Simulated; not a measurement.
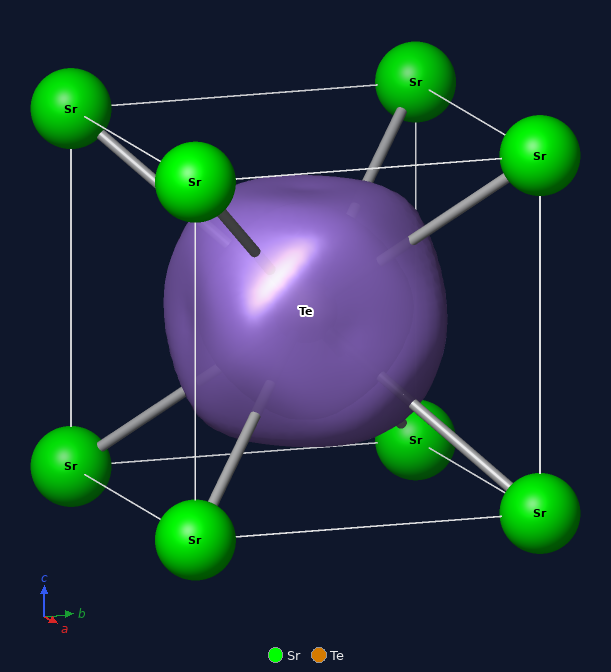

Figure. SrTe. Isosurface of the ELF at 0.65 (purple), seen slightly off an axis. Core shells and regions of very low density are left out. Sticks mark near contacts.

Space group Pm-3m; started from the CsCl prototype, which need not be the ambient phase.

All numbers below come from DFT, PBE0, plane waves, PAW.

In a PAW calculation such maps are meaningful between the atoms, not at the nuclei.

> Describe the localisation domains.

At this value the surface marks out one region wrapped around Te (its valence shell), counted in one cell of 2 atoms. Any copies at cell faces, edges or corners count once.

Values along the shortest contacts:
Sr–Te (3.53 Å): the ELF peaks at about 0.80 in the valence shell of Te, 1.4 Å from its nucleus, and drops to about 0.05 between the two atoms.

> Does the calculation give a band gap?

It is gapped, with a Kohn–Sham gap of 1.7 eV on the k-point mesh, an upper bound to the gap of this method.

The PBE0 single point behind this (2 atoms in its input) needed 26 s on 2 threads of Arm Neoverse V1, with a peak memory of 0.83 GiB. Launch command: `dft run input.yaml --threads 2 --pin off --max-ram 2211MiB --backend cpu --events-out ev --progress --plain --runs-dir out`. The host was shared, and the program was a development build.
